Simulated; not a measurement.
As2Se3

Input file:

```
crystal:
  lattice:
    - [0.0, 3.801743, 0.0]
    - [6.803944, -1.900872, 0.0]
    - [0.816616, 0.0, -9.333944]
  atoms:
    - { symbol: Se, position: [0.375, 0.75, 0.966] }
    - { symbol: Se, position: [0.625, 0.25, 0.034] }
    - { symbol: Se, position: [0.78, 0.56, 0.663] }
    - { symbol: Se, position: [0.22, 0.44, 0.337] }
    - { symbol: As, position: [0.615, 0.23, 0.555] }
    - { symbol: As, position: [0.385, 0.77, 0.445] }
    - { symbol: Se, position: [0.032, 0.064, 0.718] }
    - { symbol: Se, position: [0.968, 0.936, 0.282] }
    - { symbol: As, position: [0.205, 0.41, 0.855] }
    - { symbol: As, position: [0.795, 0.59, 0.145] }
  symmetry: { tolerance: 0.0003 }
kpoints:
  mp_grid: { grid: [3, 3, 1], shift: [0, 0, 0] }
magnetization:
  spin_polarized: false
scf:
  occupations: { method: fermi_dirac, width: 0.038 }
hamiltonian:
  pseudopotentials: { kind: paw }
  xc: hse06
basis:
  ecutwfc: 420
  fft_grid_basis: typed
output:
  forces: true
  stress: true
  eigenvalues: true
  populations: true
  elf: true
  write_potential: true
  volumetric_format: npy
  dos:
    e_range: [-12, 8]
    de: 0.05
    projected: { site_lists: { As: [As], Se: [Se] } }
    method: { smearing: { sigma: 0.1, scheme: gaussian } }
```

Below, planes, directions and counts refer to the conventional cell (a = 13.61 Å, b = 3.80 Å, c = 9.37 Å, α = 90.00°, β = 95.00°, γ = 90.00°).

Space group C2/m; built by placing these elements on a known structure type; not relaxed (largest force 1.3 eV/Å); computed pressure about −4 GPa in this cell.

These are results of an electronic-structure code, DFT, PAW plane waves, HSE06, not measurements.

### What can the converged electron localisation function tell about the bonding?

As–Se (2.54 Å): the ELF peaks at about 0.75 between the atoms, as expected for a covalent bond.
As–Se (2.62 Å): the ELF peaks at about 0.75 between the atoms.
As–Se (2.78 Å): the ELF is about 0.50 at the midpoint.

### Metal or insulator at this level of theory?

It is gapped, with a Kohn–Sham gap of 1.8 eV at the computed k-points (the band edges may lie off the mesh, which would make the gap smaller).

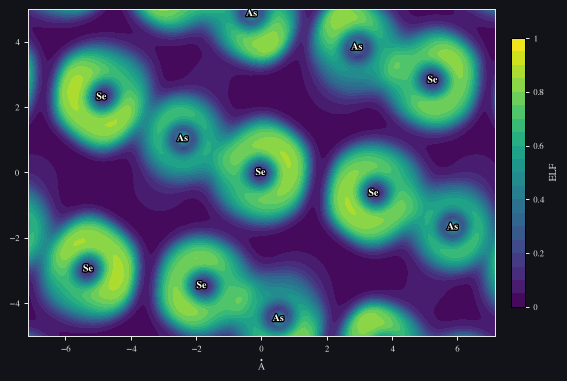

Computed electron localisation function on the (010) plane of the conventional cell. 

Core electrons are frozen (PAW), and the valence fields are smoothed inside the atomic spheres.

The run behind this (10 atoms in its input) took 2 min (wall time) on 2 threads (processor not recorded). The program was a development build.
